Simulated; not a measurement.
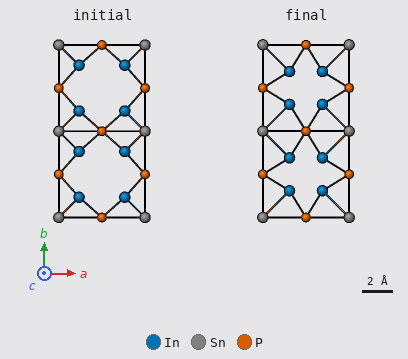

The structure of crystalline In4SnP3 (built on the VCu3S4 type) (coarse preliminary run) before (left) and after (right) a relaxation, at one scale.

The picture is a ball-and-stick view of the cell of the calculation, repeated 1 × 2 × 1 with one cell outlined, seen along the c axis.

Case: VCu3S4 type (P-43m, No. 215).

Level of theory: DFT PBE, scalar-relativistic, plane waves, PAW. Settings: plane-wave cutoff 420 eV; k-point mesh 4 × 4 × 4; occupations gaussian; smearing width 0.1 eV; no spin polarisation; cell and atoms relaxed; force threshold 0.04 eV/Å; at most 70 steps.

Describe what moved and what it gained.

The largest moves relative to the cell, 0.76 Å, are those of In atoms. Sn and P stay in place. Cell: a = b = c 5.851 → 5.857 Å (+0.1 %). Volume +0.3 %. Some distances before and after: In–Sn 2.382 → 3.140 Å, In–P 2.487 → 2.796 Å. Bond angles that change, for instance: In–P–In 102.9° → 133.0°, P–In–P 112.6° → 95.6°, Sn–In–P 73.8° → 58.8°. The space group stays P-43m (No. 215). Over 6 accepted moves (7 points after the start) the energy falls by 1095 meV per atom. The largest force component goes from 4.4 to 0.0031 eV/Å. Pressure: 27.21 GPa at the start and 0.05 GPa at the end. At 1 point the geometry stayed and the basis and grid were re-selected for the new cell (energy shift of less than 0.05 meV per atom at most each time). The run took 71 s on 1 thread of Arm Neoverse V2, with other jobs on the host, peak memory 0.42 GiB.
